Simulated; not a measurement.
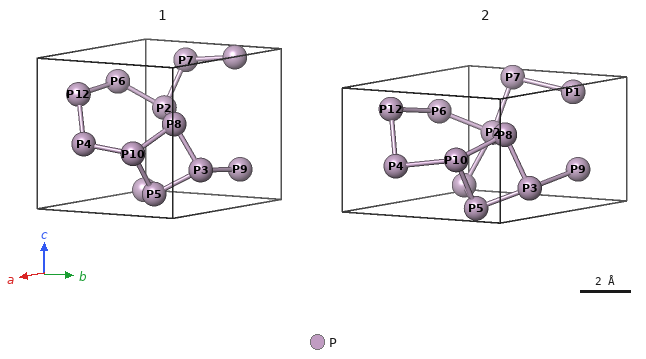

Two geometries of a crystal of P (a generated structure, set up in P6_522) (coarse preliminary run), drawn at one scale. One is the start of a relaxation, the other its converged end. The picture is a ball-and-stick view of the cell of the calculation, seen from a free direction.

All numbers below come from an electronic-structure code, DFT PBE, scalar-relativistic, plane waves, PAW. Settings: plane-wave cutoff 420 eV; k-point mesh 3 × 3 × 4; occupations gaussian; smearing width 0.1 eV; no spin polarisation; cell and atoms relaxed; force threshold 0.04 eV/Å; at most 70 steps.

Which geometry has the lower energy?

Answer. Structure 2 is the relaxed one. Over 13 accepted moves (17 points after the start) the energy falls by 6.639 eV per cell of the calculation. Largest force component: 1.4 eV/Å at the start, 0.0069 eV/Å at the end. Pressure: 27.88 GPa at the start and 0.15 GPa at the end. The line search rejected the trial steps at points 8, 11 of the run, counted from 0. At 2 points the geometry stayed and the basis and grid were re-selected for the new cell (energy shift of 0.110 eV per cell of the calculation at most each time). The largest moves relative to the cell, 0.35 Å, are those of P atoms. The drawn cell changes as follows: a = b 5.787 → 6.737 Å (+16.4 %), c 6.204 → 5.107 Å (−17.7 %); the volume changes by +11.6 %. Near-neighbour distances that change, for instance: P–P 3.455 → 2.429 Å, P–P 2.116 → 2.616 Å, P–P 2.890 → 3.271 Å, P–P 2.138 → 2.380 Å. Bond angles that change, for instance: P–P–P 111.4° → 94.1°, P–P–P 122.1° → 136.0°, P–P–P 108.6° → 99.4°. The space group stays P6_522 (No. 179).

Run time: the PBE cell relaxation behind this (12 atoms in its input) took 2 min on one thread of Arm Neoverse V2, with a peak memory of 0.37 GiB. Command: `dft run input.yaml --threads 1 --pin off --max-ram 2560MiB --backend cpu --events-out ev --progress --plain --runs-dir out`. The host was shared, so the time is rough. The program was a development build.
